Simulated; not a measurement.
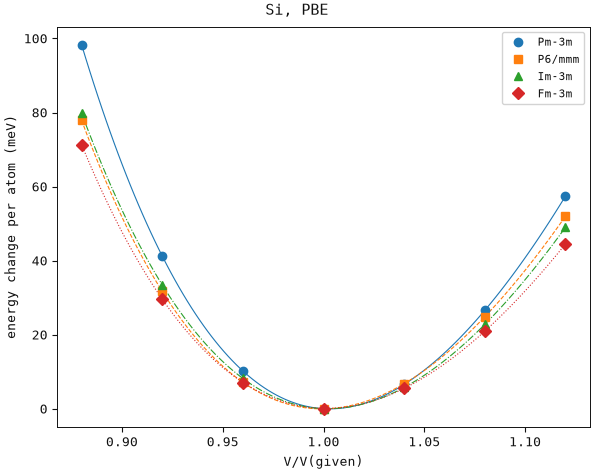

The plot gives the computed energy change per atom against V/V(given), with one curve for each structure, for Si. Each energy curve has its own zero, so the curves don't rank the structures.

How it was computed, with an electronic-structure code: plane-wave DFT, scalar-relativistic PAW made under PBE with cores redone for the functional, no dispersion; the given relaxed cell is scaled uniformly, energy at zero smearing counts from the unscaled cell, pressure at the given Fermi-Dirac smearing is positive in compression. Level: PBE, no spin polarisation.

wave cutoff 420 eV; smearing width 0.1 eV.

Settings that differ: Pm-3m: k mesh 14×14×14; P6/mmm: k mesh 9×9×14; Im-3m: k mesh 16×16×16; Fm-3m: k mesh 16×16×16; V(given) differs: Pm-3m 16.20 Å³/atom, P6/mmm 14.81 Å³/atom, Im-3m 14.61 Å³/atom, Fm-3m 14.44 Å³/atom.

The computed values:

Pm-3m:
```tsv
V/V(given)	energy change per atom (meV)
0.88	98.26
0.92	41.28
0.96	10.19
1.00	0.00
1.04	6.60
1.08	26.63
1.12	57.39
```

P6/mmm:
```tsv
V/V(given)	energy change per atom (meV)
0.88	77.90
0.92	31.68
0.96	7.17
1.00	0.00
1.04	6.78
1.08	24.86
1.12	51.98
```

Im-3m:
```tsv
V/V(given)	energy change per atom (meV)
0.88	79.79
0.92	33.47
0.96	8.20
1.00	0.00
1.04	5.79
1.08	22.83
1.12	48.99
```

Fm-3m:
```tsv
V/V(given)	energy change per atom (meV)
0.88	71.27
0.92	29.75
0.96	7.07
1.00	0.00
1.04	5.55
1.08	21.09
1.12	44.43
```

Run times: 28 timed runs behind this (PBE equation of state) took 1.1 to 6.2 s of wall time each (median 1.9 s), on one thread of Intel Xeon Platinum 8259CL (Skylake/Cascade Lake). Launch command: `dft run input.yaml --threads 1 --pin off --max-ram 3584MiB --backend cpu --events-out ev --progress --plain --runs-dir out`. The hosts were shared, so the times are rough. The program was a development build.
